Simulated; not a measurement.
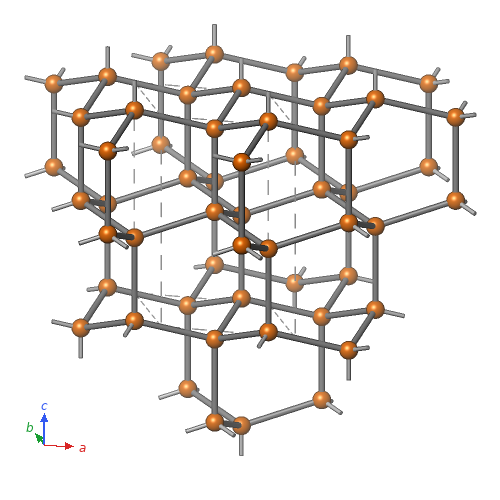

A cut-out of a periodic net derived from a crystal structure. Nodes are coloured by topological kind. Edges to nodes outside the piece are drawn as stubs.

**What net is this?**

A uninodal 4-connected, three-periodic net. It is the lon net, known from lonsdaleite, wurtzite and tridymite.

**Give point symbol and coordination sequence.**

6^6, sequence 4, 12, 25, 44, 67, 96.

Origin of the net. MgO (space group P6_3mc, No. 186). Coordinates: the input geometry of an electronic-structure calculation (not necessarily at equilibrium); the starting structure was generated, so it need not be a known form of this composition. Bonds are taken as Mg–O below 2.2 Å; no other contact counts. The graph is simplified in the usual way: terminal and isolated atoms are pruned, two-connected atoms become edges. Mg and O are 4-connected nodes.

The PBE dynamics run behind this (16 atoms in its input) took 2.9 min of wall time on 4 threads of Arm Neoverse N1, with a peak memory of 0.8 GiB. The host was shared with other jobs. The program was a development build.
